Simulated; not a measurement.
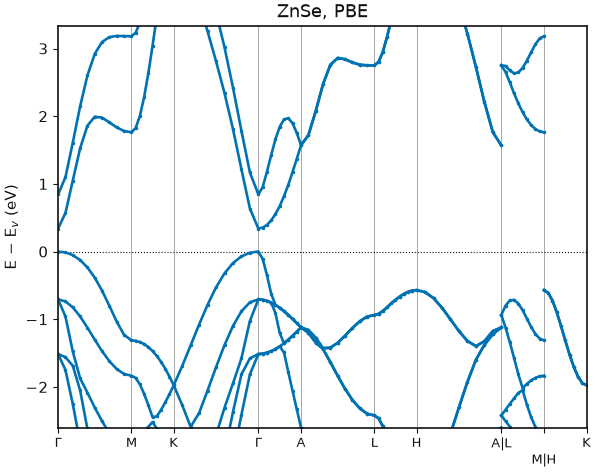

Band structure of ZnSe, space group P6_3/mmc, 4 atoms in the cell, relaxed with r2SCAN (a = 4.151 Å, c = 6.175 Å (hexagonal axes)). Method: PBE, built-in PAW set, no spin polarisation, no spin-orbit coupling, 12×12×4 k mesh, 420 eV cutoff, Fermi-Dirac smearing of 0.02 eV. Energies are counted from the top of the valence band.

A semiconductor. The gap along this path is 0.34 eV and direct: both edges lie at Γ. The top valence level at Γ is a single band, not degenerate (spin aside). The direct gaps are 3.69 eV at L, 3.07 eV at M and 0.34 eV at Γ.

Spin-orbit coupling is left out, which matters for Se. LDA, GGA and most meta-GGA functionals understate gaps. The usual form of ZnSe is zincblende.

Time and hardware: the PBE band structure behind this needed 25 s of wall time on 2 threads of Intel Xeon at 2.5 GHz (Skylake/Cascade Lake). Shared host; development build.
